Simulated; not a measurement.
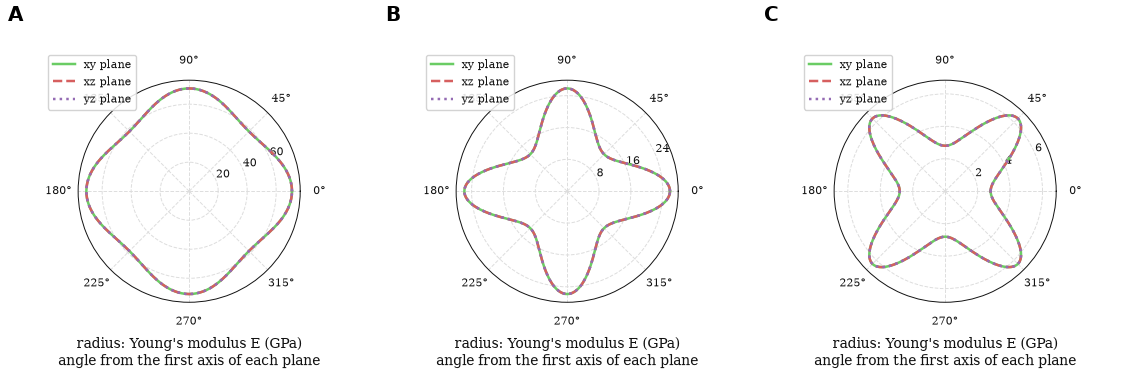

Each panel shows the Young's modulus as a function of direction in the xy, xz and yz planes for one of these solids: BaTe, F-43m (No. 216), 60.0 Å³/atom; PbF₂, Fm-3m (No. 225), 18.0 Å³/atom; RbBr, Fm-3m (No. 225), 43.2 Å³/atom.

Calculation: plane-wave density functional theory, PAW datasets, Gaussian smearing 0.05 eV: elastic constants from the stress of strained cells with relaxed atoms, Voigt order in the Cartesian frame of the cell vectors, engineering shear strains. Level: PBE, no spin polarisation.

Question: Match the panels to the solids.

Answer: A is PbF₂ (E along x, y, z: 70.9, 70.9, 70.9 GPa); B is RbBr (E along x, y, z: 25.8, 25.8, 25.8 GPa); C is BaTe (E along x, y, z: 2.8, 2.8, 2.8 GPa).

Timing: 3 timed runs behind this (PBE elastic-constant; inputs of 2 to 3 atoms) took 11 to 74 s of wall time each, on 2 threads of Arm Neoverse V1 or Arm Neoverse V2. The hosts were shared, so the times are rough. The program was a development build.
